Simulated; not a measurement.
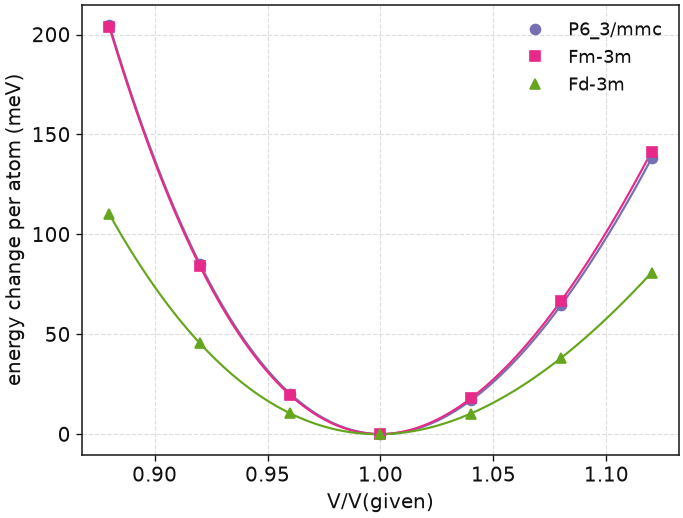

The picture above shows the energy change per atom against V/V(given), with one curve for each structure, for Ta. Each energy curve has its own zero, so the curves don't rank the structures.

Calculation: plane-wave DFT, scalar-relativistic PAW made under PBE with cores redone for the functional, no dispersion; the given relaxed cell is scaled uniformly, energy at zero smearing counts from the unscaled cell, pressure at the given Fermi-Dirac smearing is positive in compression. Level: LDA, no spin polarisation.

```csv
setting,value
wave cutoff,420 eV
smearing width,0.1 eV
```

Settings that differ: P6_3/mmc: k mesh 14×14×7; Fm-3m: k mesh 15×15×15; Fd-3m: k mesh 10×10×10; V(given) differs: P6_3/mmc 17.67 Å³/atom, Fm-3m 17.76 Å³/atom, Fd-3m 26.12 Å³/atom.

Tabulate the plotted points.

P6_3/mmc:
```tsv
V/V(given)	energy change per atom (meV)
0.88	205
0.92	85
0.96	20
1.00	0
1.04	17
1.08	65
1.12	138
```

Fm-3m:
```tsv
V/V(given)	energy change per atom (meV)
0.88	204
0.92	84
0.96	20
1.00	0
1.04	18
1.08	67
1.12	141
```

Fd-3m:
```tsv
V/V(given)	energy change per atom (meV)
0.88	110
0.92	46
0.96	10
1.00	0
1.04	10
1.08	38
1.12	81
```

Run times: 21 timed runs behind this took 0.6 to 1.8 s of wall time each (median 0.96 s), on 2 threads of Arm Neoverse V2. The hosts were shared, so the times are rough. The program was a development build.
